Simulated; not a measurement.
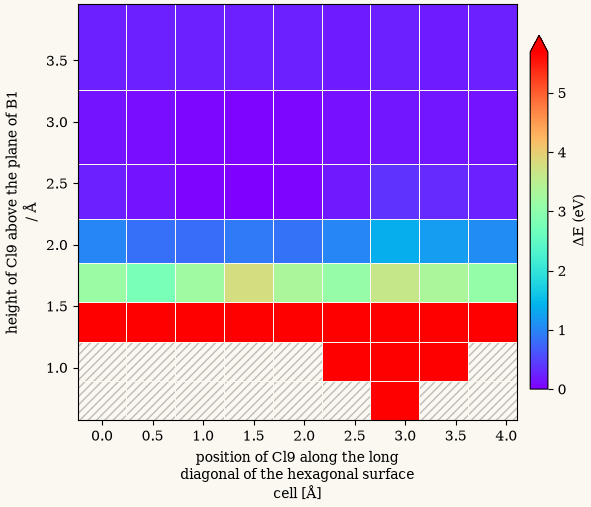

Energy landscape of Cl on a two-dimensional sheet of BN of the honeycomb type (8 atoms of substrate and one adsorbate in a 2 × 2 cell). Cl is moved along a line over the surface and along the normal, above a rigid substrate. The first coordinate is: position of Cl9 along the long diagonal of the hexagonal surface cell, from above B1; the second: height of Cl9 above the plane of B1. The grid has 9 × 8 points. At 14 points there is no value (left out of the scan, as a rule where atoms come close). Points are written as (first, second). All energies are given in eV relative to the lowest grid point. Energies and slopes of some neighbouring points disagree (a jump in structure or state, or too coarse a mesh). Computed with DFT PBE+D3(BJ), scalar-relativistic, plane waves, PAW. Settings: cutoff 420 eV, k-mesh 6×6×1, gaussian smearing 0.05 eV, spin-polarised.

In the figure: one coloured cell a grid point, one colour for all values above the top of the scale, hatched blanks where no value was computed. 

Describe this landscape.

Answer. The lowest grid point is at (1.45 Å, 2.41 Å) [nearest 1 N at 2.41 Å]. Other grid points that lie below all their computed neighbours, which need not make them true minima: (3.86 Å, 2.91 Å) [nearest 1 B at 2.95 Å] (0.15 eV higher). The highest grid point, (2.90 Å, 0.73 Å) [nearest 3 B at 1.62 Å and 3 N at 1.62 Å], lies 23.9 eV above the lowest.

Each point was launched as `dft run input.yaml --threads 1 --pin off --max-ram 3072MiB --backend cpu --events-out ev --progress --plain --runs-dir out`. Time for the 58 points that were run: 55 min on 1 thread of Arm Neoverse V1, on a shared host.

PAW datasets: the set soft_1.
